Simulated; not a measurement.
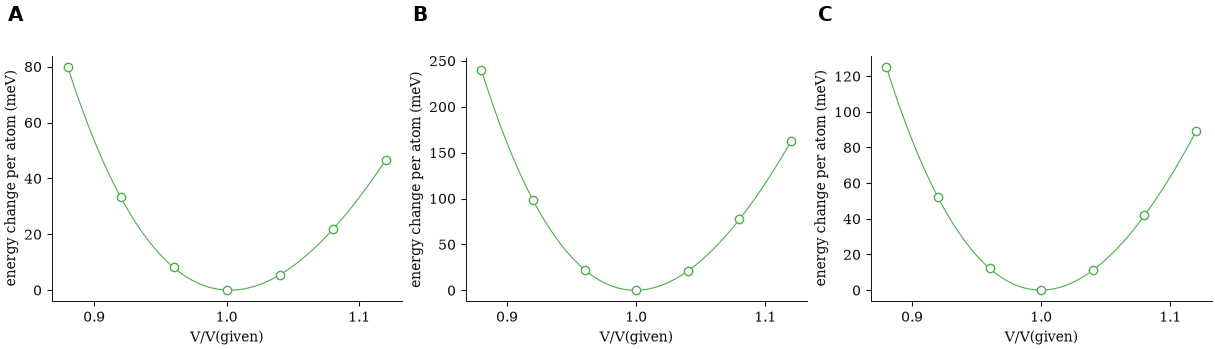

Each panel shows the energy change per atom against V/V(given) for one of these solids: Hf, P6_3/mmc (No. 194), 23.3 Å³/atom; Si, Pm-3m (No. 221), 17.4 Å³/atom; W, P6_3/mmc (No. 194), 17.1 Å³/atom.

Computed with an electronic-structure code: plane-wave DFT, scalar-relativistic PAW made under PBE with cores redone for the functional, no dispersion; the given relaxed cell is scaled uniformly, energy at zero smearing counts from the unscaled cell, pressure at the given Fermi-Dirac smearing is positive in compression. Level: BLYP, no spin polarisation.

Match the panels to the solids.

A is Si (energy change per atom from 0.00 meV to 79.97 meV, V0 17.41 Å³/atom, B0 77 GPa); B is W (energy change per atom from 0 meV to 241 meV, V0 17.11 Å³/atom, B0 254 GPa); C is Hf (energy change per atom from 0 meV to 125 meV, V0 23.26 Å³/atom, B0 100 GPa).

Cost: 20 timed runs behind this (BLYP equation of state) took 0.49 to 13 s of wall time each (median 1.7 s), on 2 threads (processor not recorded). The program was a development build.
